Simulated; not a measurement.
TiO (P4_2/mmc, No. 131): coordinates from a relaxation at fixed volume with DFT PBEsol, scalar-relativistic, plane waves, PAW; the starting structure was generated, so it need not be a known form of this composition.

```yaml
crystal:
  lattice:
    - [3.16906, 0.00000, 0.00000]
    - [0.00000, 3.16906, 0.00000]
    - [0.00000, 0.00000, 4.88397]
  atoms:
    - { symbol: Ti, position: [0.00000, 0.50000, 0.00000] }
    - { symbol: Ti, position: [0.50000, 0.00000, 0.50000] }
    - { symbol: O, position: [0.00000, 0.00000, 0.25000] }
    - { symbol: O, position: [0.00000, 0.00000, 0.75000] }
```

What will a HAADF-like image along [001] show? Simulated incoherent Z contrast: every atom adds Z^1.7 spread by a probe of 0.96 Å full width; channelling and multiple scattering are left out. Shot noise was added.

Answer. The columns repeat on a square net with a repeat of 3.17 Å (plane group p4mm). The brightest columns hold 1 Ti per repeat; in falling brightness follow 2 O (about 35 %). Brightness is counted from the darkest point of the image. The closest visible columns (Ti and O) are 1.58 Å apart in projection. Along the beam the structure repeats every 4.88 Å (by the cell; the image doesn't show it).

```
column  atoms along the beam per repeat  peak brightness
    Ti                             1 Ti            100 %
     O                              2 O             35 %
```

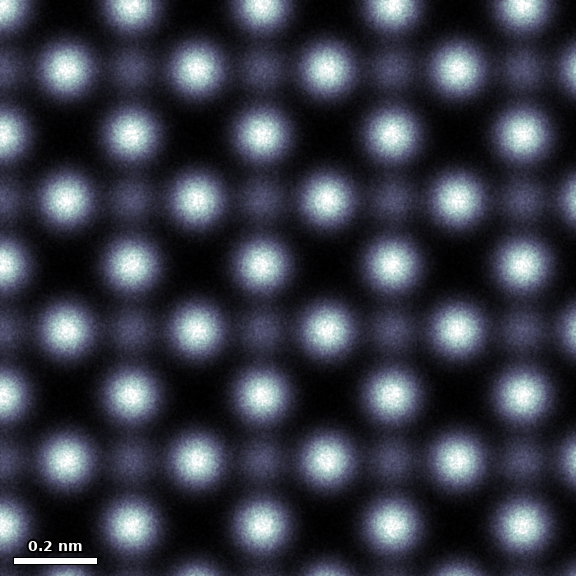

The simulated image.

Timing: the PBEsol fixed-volume relaxation behind this (4 atoms in its input) took 4.6 s of wall time on 4 threads (processor not recorded). The program was a development build.
